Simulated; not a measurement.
System: LiCl, space group P6_3mc (No. 186) (cell built by us, not taken from a database).

Input of the run:
```
crystal:
  lattice:
    - [3.908198278, 0.0, 0.0]
    - [-1.954099139, 3.3845989918, 0.0]
    - [0.0, 0.0, 19.0358295911]
  atoms:
    - { symbol: Li, position: [0.0, 0.0, 0.1875670899] }
    - { symbol: Li, position: [0.0, 0.0, 0.6875670899] }
    - { symbol: Li, position: [0.3333333333, 0.6666666667, 0.5205780721] }
    - { symbol: Li, position: [0.6666666667, 0.3333333333, 0.0205780721] }
    - { symbol: Li, position: [0.3333333333, 0.6666666667, 0.8535115374] }
    - { symbol: Li, position: [0.6666666667, 0.3333333333, 0.3535115374] }
    - { symbol: Cl, position: [0.0, 0.0, 0.3128220336] }
    - { symbol: Cl, position: [0.0, 0.0, 0.8128220336] }
    - { symbol: Cl, position: [0.3333333333, 0.6666666667, 0.9792568735] }
    - { symbol: Cl, position: [0.6666666667, 0.3333333333, 0.4792568735] }
    - { symbol: Cl, position: [0.3333333333, 0.6666666667, 0.6462643933] }
    - { symbol: Cl, position: [0.6666666667, 0.3333333333, 0.1462643933] }
basis:
  ecutwfc: 420
kpoints:
  mp_grid: { grid: [6, 6, 2] }
hamiltonian:
  xc: pbe
scf:
  occupations: { method: fixed }
output:
  eigenvalues: true
phonons:
  method: dfpt
  dielectric: true
  rigid_motions: translations
  qmesh: [2, 2, 1]
  temperatures: { t_max: 1000, t_step: 100 }
  qpath:
    path:
      - [[0.0, 0.0, 0.0], [0.5, 0.0, 0.0], [0.33333333, 0.33333333, 0.0], [0.0, 0.0, 0.0], [0.0, 0.0, 0.5], [0.5, 0.0, 0.5], [0.33333333, 0.33333333, 0.5], [0.0, 0.0, 0.5]]
      - [[0.5, 0.0, 0.5], [0.5, 0.0, 0.0]]
      - [[0.33333333, 0.33333333, 0.5], [0.33333333, 0.33333333, 0.0]]
    npoints: 8
```

Command:
```bash
dft run input.yaml --threads 1 --pin off --max-ram 2560MiB --backend cpu --events-out ev --progress --plain --runs-dir out
```

Calculation: harmonic phonon frequencies at the irreducible points of a q mesh with atoms at rest in the given cell, q in fractions of the reciprocal cell vectors, no long-range term at q = 0, imaginary frequencies are negative, the first points where there are many; plane waves with PAW datasets. Level: PBE, no spin polarisation.

wave cutoff 420 eV; k mesh 6×6×2; occupations fixed; pressure 0 GPa; phonon method linear response; q mesh 2×2×1.

Describe the result: the phonon frequencies at several wave vectors (in fractions of the reciprocal vectors of the given cell).

No frequency is imaginary, so the structure is stable to these displacements at the wave vectors computed. The highest mode among the wave vectors computed lies at 412.6 cm⁻¹, at (0 0 0) (at the zone centre itself the field of polar modes is left out).

```csv
at,frequency (cm⁻¹)
(0 0 0),0.0
(0 0 0),0.0
(0 0 0),0.0
(0 0 0),36.2
(0 0 0),36.2
(0 0 0),37.0
(0 0 0),37.0
(0 0 0),61.8
(0 0 0),61.8
(0 0 0),63.2
(0 0 0),63.2
(0 0 0),71.7
(0 0 0),71.7
(0 0 0),85.2
(0 0 0),86.2
(0 0 0),154.8
(0 0 0),156.8
(0 0 0),186.3
(0 0 0),299.0
(0 0 0),299.9
(0 0 0),299.9
(0 0 0),300.0
(0 0 0),300.0
(0 0 0),301.3
(0 0 0),301.3
(0 0 0),301.7
(0 0 0),301.7
(0 0 0),305.6
(0 0 0),305.6
(0 0 0),305.8
(0 0 0),305.8
(0 0 0),369.0
(0 0 0),382.8
(0 0 0),388.0
(0 0 0),408.1
(0 0 0),412.6
(0 -0.5 0),69.9
(0 -0.5 0),78.1
(0 -0.5 0),82.2
(0 -0.5 0),82.8
(0 -0.5 0),87.4
(0 -0.5 0),101.9
(0 -0.5 0),102.0
(0 -0.5 0),103.4
(0 -0.5 0),104.9
(0 -0.5 0),109.8
(0 -0.5 0),123.6
(0 -0.5 0),129.4
(0 -0.5 0),166.0
(0 -0.5 0),170.4
(0 -0.5 0),178.8
(0 -0.5 0),180.5
(0 -0.5 0),181.8
(0 -0.5 0),184.8
(0 -0.5 0),294.0
(0 -0.5 0),294.4
(0 -0.5 0),295.3
(0 -0.5 0),295.7
(0 -0.5 0),297.3
(0 -0.5 0),297.4
```
(the first 60 of 72 rows)

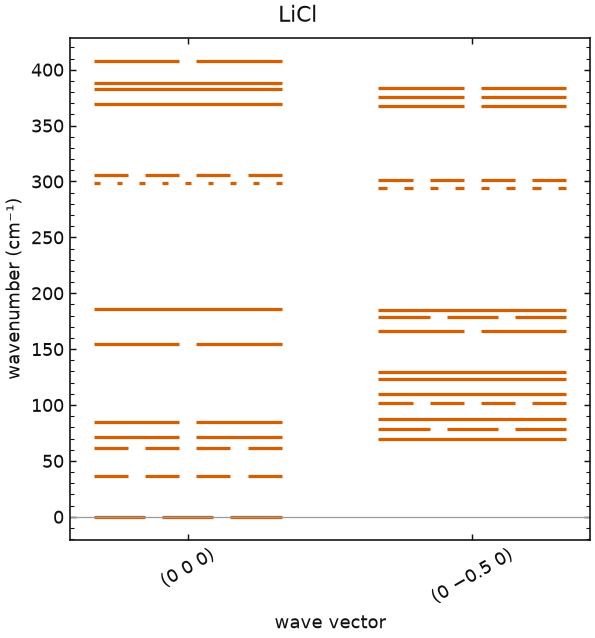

Imaginary frequencies are drawn as negative.

Timing: the PBE phonon run behind this took 15 min (wall time) on one thread of Arm Neoverse V2, with a peak memory of 1.4 GiB. The host was shared, and the program was a development build.
